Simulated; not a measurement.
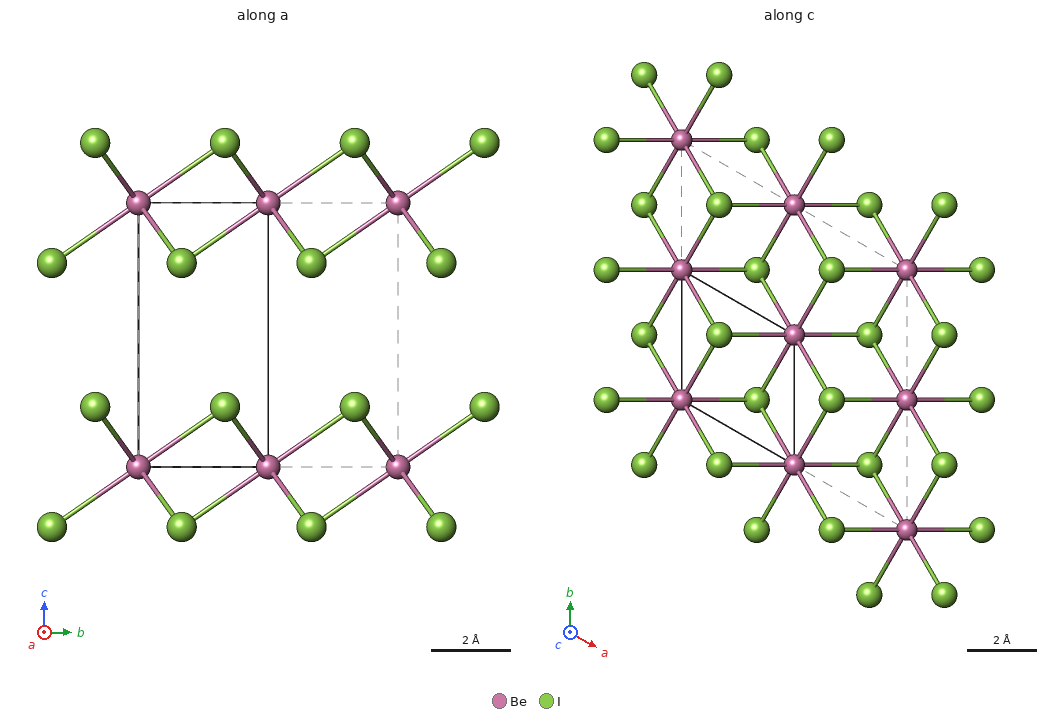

Drawn in the ball-and-stick manner and seen along the a axis and along the c axis. One conventional unit cell is drawn solid; the view covers 2×2×1 cells. Some atoms of the next cells are drawn as well.

BeI$_{2}$, space group P-3m1 (No. 164), a = 3.80 Å, b = 3.80 Å, c = 6.69 Å, α = 90.00°, β = 90.00°, γ = 120.00°.

Calculation details: DFT, r2SCAN, plane waves, PAW; an energy cutoff of 500 eV, k-point mesh 12×12×4, no spin polarisation.

Does it come out as a metal, or with a gap?

A semiconductor at this level, with a gap of 2.78 eV, indirect; the smallest direct gap is 3.39 eV.

Would the cell expand or shrink if it could?

The computed pressure is 1.5 GPa (compressed: it would expand).

The initial geometry was a structure type filled with these elements by a generator (whether the compound takes this form wasn't checked). The cell was then strained or its atoms displaced on purpose. It was the input of a calculation with the program.

Timing: the r2SCAN single point behind this (3 atoms in its input) took 4.9 s of wall time on 4 threads (processor not recorded). The program was a development build.
